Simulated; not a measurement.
System: zincblende ZnS, space group F-43m, 2 atoms in the primitive cell, relaxed with r2SCAN; unstrained, cubic a = 5.388 Å. All lengths are scaled by the strain listed; symmetry fixes the atoms. Points keep the names and reduced coordinates of the unstrained primitive cell. Level of theory: PBE, built-in PAW set, no spin polarisation, no spin-orbit coupling, 8×8×8 k mesh, 420 eV cutoff, Fermi-Dirac smearing of 0.02 eV.

At 0 % the lowest conduction levels at the points plotted lie 2.15 eV (Γ), 3.32 eV (L), 3.38 eV (X) and 4.11 eV (U) above the valence top at Γ.

> How does each level move from −4 % to +4.9 %?

Γ falls by 1.15 eV, L falls by 0.52 eV, X rises by 0.61 eV and U rises by 0.23 eV. Straight lines through the points have slopes of −129 at Γ, −58 at L, +68 at X and +26 at U (meV for each 1 % of strain). The points bend away from straight lines by up to 0.04 eV, so these are means over the range. The lowest is the one at Γ, over the whole range, so among these points the gap stays direct.

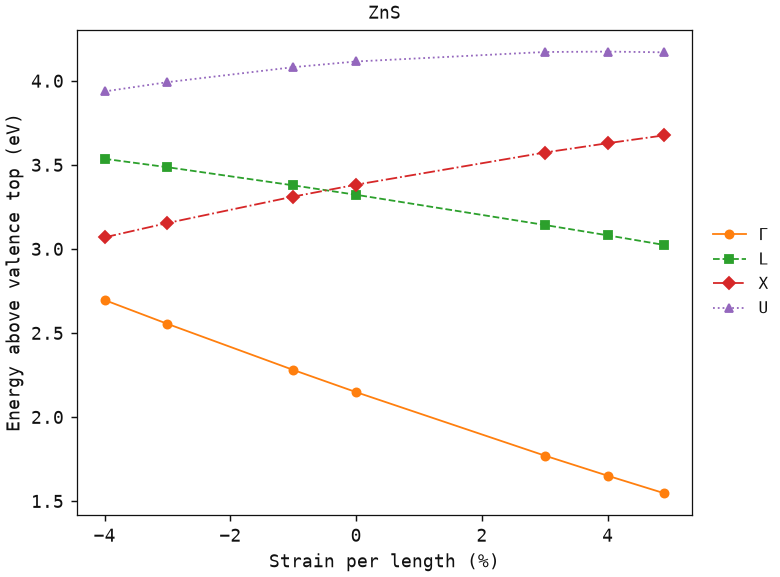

Lowest conduction level at each named k point, counted from the valence-band top at Γ. The names follow the standardised cell of this lattice; in reduced coordinates of the cell that was run, L is (0, 0, 0.5), X is (−0.5, −0.5, 0) and U is (−0.375, −0.375, 0.25).

```csv
strain,Γ (eV),L (eV),X (eV),U (eV)
−4 %,2.70,3.54,3.07,3.94
−3 %,2.55,3.49,3.15,3.99
−1 %,2.28,3.38,3.31,4.08
0 %,2.15,3.32,3.38,4.11
+3 %,1.77,3.14,3.57,4.17
+4 %,1.65,3.08,3.63,4.17
+4.9 %,1.55,3.02,3.68,4.17
```

LDA, GGA and most meta-GGA functionals understate gaps.

Time and hardware: 7 timed runs behind this (PBE single point; inputs of 2 atoms) took 0.28 to 4.2 s of wall time each (median 0.64 s), on 2 to 4 threads of AMD EPYC 9R45 (Zen 5) or Intel Xeon at 2.5 GHz (Skylake/Cascade Lake), where recorded. Some hosts were shared with other jobs. The program was a development build.
